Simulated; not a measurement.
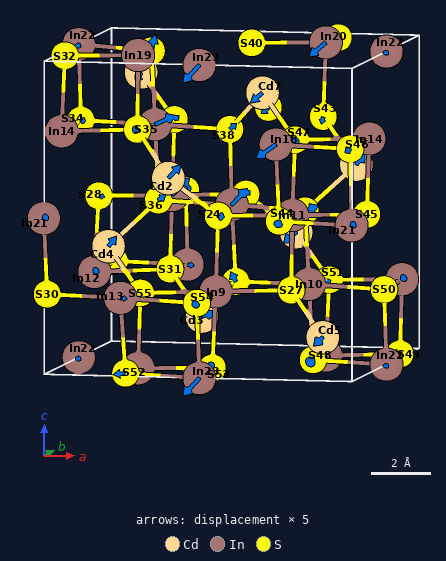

This is a relaxation of a defect cell of composition Cd8In15S32 (cell charge −3). The starting structure is drawn; blue arrows show the displacements, 5 times their true length.

A ball-and-stick model of the cell of the calculation (origin shifted), seen slightly off an axis.

Theory: DFT, PBEsol, PAW, plane waves. Settings: plane-wave cutoff 420 eV; k-point mesh 1 × 1 × 1; mesh shifted by (0.25, 0.25, 0.25); no spin polarisation; atoms relaxed in a fixed cell; force threshold 0.03 eV/Å; at most 80 steps.

**Which element moves most?**

Indium: up to 0.20 Å, against 0.14 Å for cadmium.

**What happened in the run?**

The energy falls by 1.126 eV per cell of the calculation in 4 geometry steps. The largest force component goes from 1.1 to 0.022 eV/Å. The largest moves, 0.20 Å, are those of In atoms. By element the largest moves are In 0.20 Å, Cd 0.14 Å, S 0.12 Å. The cell stays as it was. Some distances before and after: In–S 2.670 → 2.542 Å, Cd–S 2.574 → 2.447 Å, Cd–S 2.457 → 2.579 Å, In–S 2.585 → 2.688 Å. Among the angles between lasting bonds that change: S–In–S 87.0° → 80.3°, Cd–S–In 123.5° → 117.5°, S–Cd–S 112.5° → 106.6°. The run took 3.8 s on 1 × NVIDIA GB200 with 8 threads of Arm Neoverse-V2, peak memory 2 GiB.

Limits of the set-up: the cell is charged, on a uniform background, and energies carry no finite-size correction.
